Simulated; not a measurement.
System: LuP.

Calculation: relaxed lattice of one prototype by several density functionals, zero stress, symmetry kept, spin-unpolarised plane waves.

| setting | value |
| --- | --- |
| prototype | zincblende |
| atoms in cell | 2 |
| periodic directions | 3 |

Describe the result: the volume per atom by functional. The cases: PBE; LDA; HSE06; r2SCAN; PBEsol.

The least value, 27.370 Å³, is that of LDA, and the largest, 29.353 Å³, that of HSE06.

```
functional  volume per atom (Å³)  lattice constant a (Å)
       PBE                29.237                   6.161
       LDA                27.370                   6.027
     HSE06                29.353                   6.169
    r2SCAN                28.899                   6.137
    PBEsol                28.197                   6.087
```

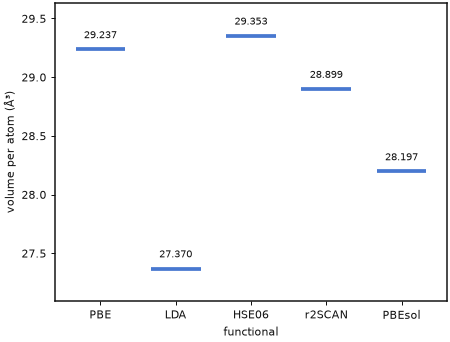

Wall-clock times with 2 atoms in the input: PBEsol relaxation, 9.6 s; LDA relaxation, 11 s; r2SCAN relaxation, 16 s; PBE relaxation, 16 s; HSE06 relaxation, 77 s. They ran on 2 threads (processor not recorded). Each time covers all that its run computed. The program was a development build.
